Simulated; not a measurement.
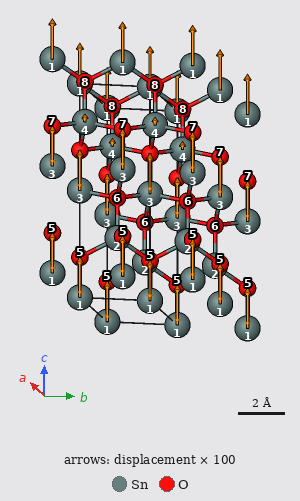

This is a relaxation of crystalline SnO (built on the 4H polytype type). The starting structure is drawn; orange arrows show the displacements (the part carried along by the change of the cell is left out), magnified 100 times.

Style: ball-and-stick. Shown: the cell of the calculation, repeated 2 × 2 × 1 with one cell outlined, from a free direction.

Computed with DFT, PBEsol, plane waves, PAW. Settings: plane-wave cutoff 420 eV; k-point mesh 9 × 9 × 2; occupations fermi dirac; smearing width 0.03 eV; no spin polarisation; cell and atoms relaxed; force threshold 0.01 eV/Å; at most 120 steps.

What happened in the run?

Answer. The largest moves relative to the cell, 0.020 Å, are those of Sn1, Sn3, O5 and O7. O7 goes along −c. By element the largest moves are O 0.020 Å, Sn 0.020 Å. Cell: a = b 3.130 → 3.289 Å (+5.1 %), c 10.223 → 16.800 Å (+64.3 %). Volume +81.5 %. Among the contacts that change: Sn2–O6 1.917 → 3.142 Å, Sn1–O5 1.917 → 3.110 Å, Sn1–O8 1.917 → 2.182 Å. Near contacts open, among them: Sn1–O5 (1.92 → 3.11 Å), Sn2–O6 (1.92 → 3.14 Å), Sn3–O7 (1.92 → 3.11 Å), Sn4–O8 (1.92 → 3.14 Å). Among the angles between lasting bonds that change: Sn4–O7–Sn4 109.5° → 97.8°, O7–Sn4–O7 109.5° → 97.8°. The space group stays P6_3mc (No. 186). After 24 accepted moves (31 points after the start) the energy has fallen by 18.231 eV per cell of the calculation. The largest force component goes from 0.92 to 0.00011 eV/Å. Pressure: 132.64 GPa at the start and 0.00 GPa at the end. The line search rejected the trial steps at points 17, 29 of the run, counted from 0. The SCF was repeated 5 times at an unchanged geometry on a basis and grid sized afresh for the cell, which shifted the energy by 1.593 eV per cell of the calculation at most.

The PBEsol relaxation behind this (8 atoms in its input) took 1.9 min of wall time on 4 threads of Arm Neoverse V2, with a peak memory of 0.55 GiB. Launch command: `dft run input.yaml --threads 4 --pin off --max-ram 4608MiB --backend cpu --events-out ev --progress --plain --runs-dir out`. The host was shared, so the time is rough. The program was a development build.
